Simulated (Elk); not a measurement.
# Single-point calculation of Ta (part 1 of 2)

System: Ta (Im-3m, 2 atoms in the cell).
Method: DFT, LDA (Perdew-Wang), all-electron APW+lo, core hole, Dirac cores, scalar-relativistic bands, no spin polarisation (Elk 11.2.3 (patched build)).

The structure was built on a prototype by a generator; it need not be a known phase. The run did not end well. It belongs to a series of runs on one base structure; here: hole of 1 electron in 4f5/2 of atom 1 (Ta).

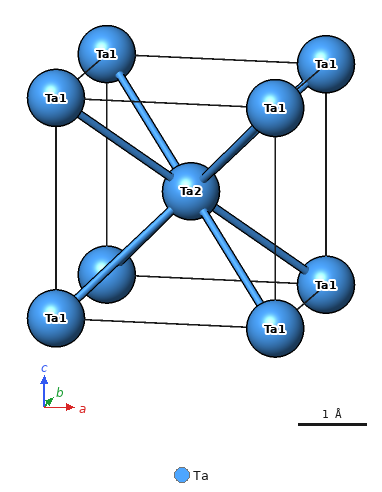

**Figure 1.** The input geometry (ball-and-stick view of the cell of the calculation, seen slightly off an axis; atoms are numbered from 1 in the order of the input). Near neighbours in the crystal (not all of them lie inside the picture): Ta has 8 Ta at 2.88 Å.

Input (elk.in):
```
tasks
  0
  10

xctype
  3

rgkmax
  7.0

gmaxvr
  12.0

lmaxapw
  8

lmaxo
  6

lmaxi
  3

nrmtscf
  1.5

nempty
  10

epspot
  1e-06

epsengy
  1e-05

maxscl
  120

lradstp
  4

swidth
  0.003

sppath
  './'

avec
  6.27661162969 0.00000000000 0.00000000000
  0.00000000000 6.27661162969 0.00000000000
  0.00000000000 0.00000000000 6.27661162969

atoms
  2
  'Ta_h1.in'
  1
  0.000000000000 0.000000000000 0.000000000000   0.000 0.000 0.000
  'Ta.in'
  1
  0.500000000000 0.500000000000 0.500000000000   0.000 0.000 0.000

ngridk
  8 8 8

wplot
  150 100 1
  -0.45 0.75
```

Hardware: 1 thread of Arm Neoverse V2, 24 GiB of memory available, shared host.

Launch command:
```bash
OMP_NUM_THREADS=1 elk
```

Standard output:
```
┌─────────────────────────────────┐
│ Elk code version 11.2.3 started │
└─────────────────────────────────┘

┌──────────────────┐
│ Current task : 0 │
└──────────────────┘

Warning(rhonorm): total charge density incorrect for s.c. loop 23
 Calculated :    131.9946261
 Required   :    146.0000000

Warning(rhonorm): total charge density incorrect for s.c. loop 31
 Calculated :    131.9946733
 Required   :    146.0000000

Warning(linengy): could not find 2 linearisation energies in s.c. loop 39

Warning(rhonorm): total charge density incorrect for s.c. loop 39
 Calculated :    125.9565941
 Required   :    146.0000000

Warning(linengy): could not find 2 linearisation energies in s.c. loop 41

Warning(rhonorm): total charge density incorrect for s.c. loop 41
 Calculated :    121.9801112
 Required   :    146.0000000

Warning(linengy): could not find 1 linearisation energies in s.c. loop 43

Warning(linengy): could not find 2 linearisation energies in s.c. loop 44

Warning(rhonorm): total charge density incorrect for s.c. loop 45
 Calculated :    123.9163746
 Required   :    146.0000000

Warning(linengy): could not find 1 linearisation energies in s.c. loop 46

Warning(rhonorm): total charge density incorrect for s.c. loop 48
 Calculated :    131.9562420
 Required   :    146.0000000

Warning(linengy): could not find 2 linearisation energies in s.c. loop 49

Warning(rhonorm): total charge density incorrect for s.c. loop 51
 Calculated :    132.9984165
 Required   :    146.0000000

Warning(rhonorm): total charge density incorrect for s.c. loop 56
 Calculated :    131.9094217
 Required   :    146.0000000

Warning(rhonorm): total charge density incorrect for s.c. loop 58
 Calculated :    145.8530569
 Required   :    146.0000000

Warning(rhonorm): total charge density incorrect for s.c. loop 64
 Calculated :    131.9486251
 Required   :    146.0000000

Warning(rhonorm): total charge density incorrect for s.c. loop 66
 Calculated :    145.8158020
 Required   :    146.0000000

Warning(rhonorm): total charge density incorrect for s.c. loop 67
 Calculated :    145.8305191
 Required   :    146.0000000

Warning(rhonorm): total charge density incorrect for s.c. loop 68
 Calculated :    132.9627539
 Required   :    146.0000000

Warning(rhonorm): total charge density incorrect for s.c. loop 69
 Calculated :    131.9820380
 Required   :    146.0000000

Warning(rhonorm): total charge density incorrect for s.c. loop 72
 Calculated :    145.8258067
 Required   :    146.0000000

Warning(rhonorm): total charge density incorrect for s.c. loop 73
 Calculated :    145.6998047
 Required   :    146.0000000

Warning(rhonorm): total charge density incorrect for s.c. loop 74
 Calculated :    137.7938673
 Required   :    146.0000000

Warning(rhonorm): total charge density incorrect for s.c. loop 75
 Calculated :    145.8249354
 Required   :    146.0000000

Warning(rhonorm): total charge density incorrect for s.c. loop 76
 Calculated :    145.7654115
 Required   :    146.0000000

Warning(rhonorm): total charge density incorrect for s.c. loop 77
 Calculated :    145.7676164
 Required   :    146.0000000

Warning(rhonorm): total charge density incorrect for s.c. loop 78
 Calculated :    132.7662378
 Required   :    146.0000000

Warning(rhonorm): total charge density incorrect for s.c. loop 79
 Calculated :    145.8394270
 Required   :    146.0000000

Warning(rhonorm): total charge density incorrect for s.c. loop 80
 Calculated :    145.8011006
 Required   :    146.0000000

Warning(rhonorm): total charge density incorrect for s.c. loop 81
 Calculated :    132.9031587
 Required   :    146.0000000

Warning(rhonorm): total charge density incorrect for s.c. loop 82
 Calculated :    145.8291817
 Required   :    146.0000000

Warning(rhonorm): total charge density incorrect for s.c. loop 83
 Calculated :    145.7926109
 Required   :    146.0000000

Warning(rhonorm): total charge density incorrect for s.c. loop 84
 Calculated :    145.8339928
 Required   :    146.0000000

Warning(rhonorm): total charge density incorrect for s.c. loop 85
 Calculated :    132.8542523
 Required   :    146.0000000

Warning(rhonorm): total charge density incorrect for s.c. loop 86
 Calculated :    145.7649182
 Required   :    146.0000000

Warning(rhonorm): total charge density incorrect for s.c. loop 87
 Calculated :    145.7202095
 Required   :    146.0000000

Warning(rhonorm): total charge density incorrect for s.c. loop 88
 Calculated :    145.7329852
 Required   :    146.0000000

Warning(rhonorm): total charge density incorrect for s.c. loop 89
 Calculated :    145.6800940
 Required   :    146.0000000

Warning(rhonorm): total charge density incorrect for s.c. loop 90
 Calculated :    145.7290300
 Required   :    146.0000000

Warning(rhonorm): total charge density incorrect for s.c. loop 91
 Calculated :    145.7420254
 Required   :    146.0000000

Warning(rhonorm): total charge density incorrect for s.c. loop 92
 Calculated :    145.7096340
 Required   :    146.0000000

Warning(rhonorm): total charge density incorrect for s.c. loop 93
 Calculated :    145.7302307
 Required   :    146.0000000

Warning(rhonorm): total charge density incorrect for s.c. loop 94
 Calculated :    145.7719486
 Required   :    146.0000000

Warning(rhonorm): total charge density incorrect for s.c. loop 95
 Calculated :    145.7198783
 Required   :    146.0000000

Warning(rhonorm): total charge density incorrect for s.c. loop 96
 Calculated :    145.7731266
 Required   :    146.0000000

Warning(rhonorm): total charge density incorrect for s.c. loop 97
 Calculated :    145.7435297
 Required   :    146.0000000

Warning(rhonorm): total charge density incorrect for s.c. loop 98
 Calculated :    145.7773675
 Required   :    146.0000000

Warning(rhonorm): total charge density incorrect for s.c. loop 99
 Calculated :    145.7261010
 Required   :    146.0000000

Warning(rhonorm): total charge density incorrect for s.c. loop 100
 Calculated :    145.7762590
 Required   :    146.0000000

Warning(rhonorm): total charge density incorrect for s.c. loop 101
 Calculated :    145.7477779
 Required   :    146.0000000

Warning(rhonorm): total charge density incorrect for s.c. loop 102
 Calculated :    145.7536590
 Required   :    146.0000000

Warning(rhonorm): total charge density incorrect for s.c. loop 103
 Calculated :    145.7615115
 Required   :    146.0000000

Warning(rhonorm): total charge density incorrect for s.c. loop 104
 Calculated :    145.7593074
 Required   :    146.0000000

Warning(rhonorm): total charge density incorrect for s.c. loop 105
 Calculated :    145.7597007
 Required   :    146.0000000

Warning(rhonorm): total charge density incorrect for s.c. loop 106
 Calculated :    145.7597489
 Required   :    146.0000000

Warning(rhonorm): total charge density incorrect for s.c. loop 107
 Calculated :    145.7466290
 Required   :    146.0000000

Warning(rhonorm): total charge density incorrect for s.c. loop 108
 Calculated :    145.7833858
 Required   :    146.0000000

Warning(rhonorm): total charge density incorrect for s.c. loop 109
 Calculated :    145.7185590
 Required   :    146.0000000

Warning(rhonorm): total charge density incorrect for s.c. loop 110
 Calculated :    145.7758664
 Required   :    146.0000000

Warning(rhonorm): total charge density incorrect for s.c. loop 111
 Calculated :    145.7555365
 Required   :    146.0000000

Warning(rhonorm): total charge density incorrect for s.c. loop 112
 Calculated :    145.7583439
 Required   :    146.0000000

Warning(rhonorm): total charge density incorrect for s.c. loop 113
 Calculated :    145.7582960
 Required   :    146.0000000

Warning(rhonorm): total charge density incorrect for s.c. loop 114
 Calculated :    145.7577695
 Required   :    146.0000000

Warning(rhonorm): total charge density incorrect for s.c. loop 115
 Calculated :    145.7630919
 Required   :    146.0000000

Warning(rhonorm): total charge density incorrect for s.c. loop 116
 Calculated :    145.7300814
 Required   :    146.0000000

Warning(rhonorm): total charge density incorrect for s.c. loop 117
 Calculated :    145.8073300
 Required   :    146.0000000

Warning(rhonorm): total charge density incorrect for s.c. loop 118
 Calculated :    145.7472857
 Required   :    146.0000000

Warning(rhonorm): total charge density incorrect for s.c. loop 119
 Calculated :    145.7591021
 Required   :    146.0000000

Warning(gndstate): failed to reach self-consistency after 120 loops

Warning(rhonorm): total charge density incorrect for s.c. loop 120
 Calculated :    145.7589610
 Required   :    146.0000000

Warning(gndstate): the lowest level lies among the core levels :   -1.720192784      0.3733393894
 is it the species file's wish, or a core state in the basis a second time?

Warning(gndstate): core states of species 1 leak from the muffin-tin :   0.1167790259

Warning(gndstate): core states of species 2 leak from the muffin-tin :   0.1237172383

┌───────────────────┐
│ Current task : 10 │
└───────────────────┘

Info(writedos):
 Total density of states written to TDOS.OUT

 Partial density of states written to PDOS_Sss_Aaaaa.OUT
 for all species and atoms

 Spin-quantisation axis :    0.000000000       0.000000000       1.000000000

 Eigenvalues of a random matrix symmetrised with the site
 symmetries in the Yₗₘ basis written to ELMIREP.OUT for all
 species and atoms. Degenerate eigenvalues correspond to
 irreducible representations of each site symmetry group

 Interstitial density of states written to IDOS.OUT

 Fermi energy is at zero in plots

 DOS units are states/Hartree/unit cell

┌──────────────────┐
│ Elk code stopped │
└──────────────────┘
```

INFO.OUT (set-up, first and last loops):
```
┌─────────────────────────┐
│ Elk code version 11.2.3 │
└─────────────────────────┘

All units are atomic (Hartree, Bohr, etc.)

┌─────────────────────────────────────────────────┐
│ Ground-state run starting from atomic densities │
└─────────────────────────────────────────────────┘

Lattice vectors :
   6.276611630       0.000000000       0.000000000
   0.000000000       6.276611630       0.000000000
   0.000000000       0.000000000       6.276611630

Reciprocal lattice vectors :
   1.001047329       0.000000000       0.000000000
   0.000000000       1.001047329       0.000000000
   0.000000000       0.000000000       1.001047329

Unit cell volume      :    247.2724726
Brillouin zone volume :    1.003145279

Muffin-tin inner radius fraction :   0.1000000000E-01

Nuclei treated as point charges

Species : 1 (Ta_h1)
 parameters loaded from : Ta_h1.in
 name : tantalum
 nuclear charge    :   -73.00000000
 electronic charge :    73.00000000
 atomic mass :    329847.8435
 muffin-tin radius :    2.580000000
 number of radial points in muffin-tin :   1049
 inner part over the whole radius :   0.9745010447E-02
 number on inner part of muffin-tin    :    757
 approximate nuclear radius :   0.1005189763E-03
 number of mesh points to nuclear radius :    409
 atomic positions (lattice), magnetic fields (Cartesian) :
  1 :   0.00000000  0.00000000  0.00000000    0.00000000  0.00000000  0.00000000

Species : 2 (Ta)
 parameters loaded from : Ta.in
 name : tantalum
 nuclear charge    :   -73.00000000
 electronic charge :    73.00000000
 atomic mass :    329847.8435
 muffin-tin radius :    2.580000000
 number of radial points in muffin-tin :   1049
 inner part over the whole radius :   0.9745010447E-02
 number on inner part of muffin-tin    :    757
 approximate nuclear radius :   0.1005189763E-03
 number of mesh points to nuclear radius :    409
 atomic positions (lattice), magnetic fields (Cartesian) :
  1 :   0.50000000  0.50000000  0.50000000    0.00000000  0.00000000  0.00000000

Total number of atoms per unit cell :    2
Total muffin-tin volume :    143.8724777
 ratio of muffin-tin to unit cell volume :   0.5818378253

Spin treatment :
 spin-unpolarised

Number of Bravais lattice symmetries :   48
Number of crystal symmetries         :   48
Crystal has inversion symmetry
Real symmetric eigensolver will be used

k-point grid :      8     8     8
k-point offset :    0.000000000       0.000000000       0.000000000
k-point set is reduced with full crystal symmetry group
Total number of k-points :       35

Muffin-tin radius times maximum |G+k| :    7.000000000
 using average radius
Maximum |G+k| for APW functions       :    2.713178295
Maximum (1/2)|G+k|²                   :    3.680668229
Maximum |G| for potential and density :    12.00000000
Constant for pseudocharge density :    8
 order of it for each species :   15  15
 order of it for pair densities of each species (exact exchange by exxq0 0: 15) :   10  10
Radial integration step length :    4

G-vector grid sizes :     24    24    24
Number of G-vectors :     7123

Maximum angular momentum used for
 APW functions            :    8
 outer part of muffin-tin :    6
 inner part of muffin-tin :    3

Total nuclear charge    :   -146.0000000
Total core charge       :    119.0000000
Total valence charge    :    27.00000000
Total excess charge     :    0.000000000
Total electronic charge :    146.0000000

Effective Wigner radius, rₛ :   0.7394544647

Number of empty states         :     20
Total number of valence states :     34
Total number of core states    :    120

Third-order local-orbitals added for an l without core states : T
Total number of local-orbitals :     40

Exchange-correlation functional :      3     0     0
 Perdew-Wang/Ceperley-Alder, Phys. Rev. B 45, 13244 (1992)
 gradient requirement :    0
 local density approximation (LDA)

Smearing type :    3
 Fermi-Dirac
Smearing width :   0.3000000000E-02
Effective electronic temperature (K) :    947.3250744

Mixing type :    3
 Broyden mixing, J. Phys. A: Math. Gen. 17, L317 (1984)

Kohn-Sham potential initialised from atomic data
```
